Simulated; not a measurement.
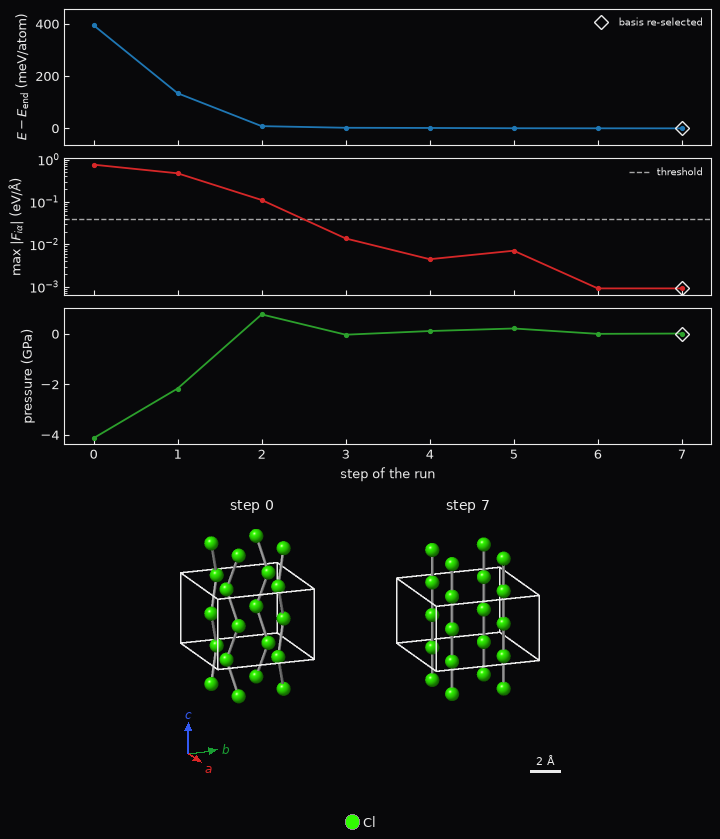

First and last geometry of a relaxation of solid Cl (built on the random type) (coarse preliminary run), with the history of the run. The picture is a ball-and-stick view of the conventional cell (2 times the calculation's cell), seen slightly off an axis. Lengths and directions refer to the drawn axes.

Case: random cell with space group I4/mcm (No. 140).

All numbers below come from DFT PBE, scalar-relativistic, plane waves, PAW. (plane-wave cutoff 420 eV; k-point mesh 4 × 4 × 4; occupations gaussian; smearing width 0.1 eV; no spin polarisation; cell and atoms relaxed; force threshold 0.04 eV/Å; at most 70 steps)

What do the curves and the structures tell?

Answer. It converged. The energy falls by 395 meV per atom in 6 accepted moves (7 points after the start). Largest force component: 0.76 eV/Å at the start, 0.00092 eV/Å at the end. The pressure goes from −4.13 to 0.01 GPa. The SCF was repeated once at an unchanged geometry on a basis and grid sized afresh for the cell, which shifted the energy by 0.2 meV per atom at most. The largest moves relative to the cell, 0.48 Å, are those of Cl atoms. The volume changes by +5.3 %, with a = b 7.058 → 7.532 Å (+6.7 %), c 4.983 → 4.606 Å (−7.6 %). Near-neighbour distances that change, for instance: Cl–Cl 2.650 → 2.303 Å. The space group (tolerance 0.01 Å) goes from I4/mcm (No. 140) to P4/mmm (No. 123).

The PBE cell relaxation behind this (4 atoms in its input) needed 17 s of wall time on one thread (processor not recorded). The program was a development build.
